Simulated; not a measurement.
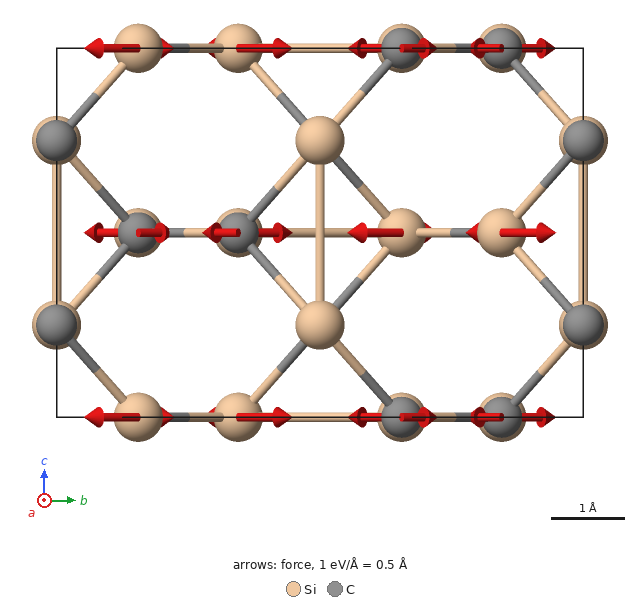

Starting geometry of crystalline SiC (a generated structure, set up in Ibam) (coarse preliminary run) with the computed forces as red arrows. A ball-and-stick model of the conventional cell (2 times the calculation's cell), seen along the a axis. Lengths and directions refer to the drawn axes.

Theory: DFT PBE, scalar-relativistic, plane waves, PAW. Set-up: plane-wave cutoff 420 eV; k-point mesh 4 × 4 × 4; occupations gaussian; smearing width 0.1 eV; no spin polarisation; cell and atoms relaxed; force threshold 0.04 eV/Å; at most 70 steps.

What follows when this structure is relaxed?

It isn't relaxed: the largest force vector, on Si atoms, is 1.74 eV/Å. The final displacements follow the starting forces only in part (cosine between the two patterns 0.83). After 5 accepted moves (7 points after the start) the energy has fallen by 2.509 eV per cell of the calculation. The largest force component goes from 1.5 to 0.005 eV/Å. Pressure: 35.59 GPa at the start and 0.04 GPa at the end. At 2 points the geometry stayed and the basis and grid were re-selected for the new cell (energy shift of 68.1 meV per cell of the calculation at most each time). The largest moves relative to the cell, 0.089 Å, are those of Si atoms. By element the largest moves are Si 0.089 Å, C 0.004 Å. The drawn cell changes as follows: a 6.217 → 6.267 Å (+0.8 %), b 7.234 → 7.560 Å (+4.5 %), c 5.066 → 5.537 Å (+9.3 %); the volume changes by +15.1 %. Near-neighbour distances that change, for instance: Si–Si 2.533 → 2.768 Å, C–Si 1.811 → 1.930 Å, Si–Si 2.590 → 2.509 Å, C–Si 1.815 → 1.888 Å. Among the angles between lasting bonds that change: Si–C–Si 91.3° → 84.4°, C–Si–C 88.7° → 95.6°, C–Si–C 133.3° → 127.6°. The space group stays Ibam (No. 72).

The PBE cell relaxation behind this (12 atoms in its input) needed 46 s on one thread of Intel Xeon Platinum 8259CL (Skylake/Cascade Lake), with a peak memory of 0.47 GiB. Command: `dft run input.yaml --threads 1 --pin off --max-ram 2560MiB --backend cpu --events-out ev --progress --plain --runs-dir out`. The host was shared with other jobs. The program was a development build.
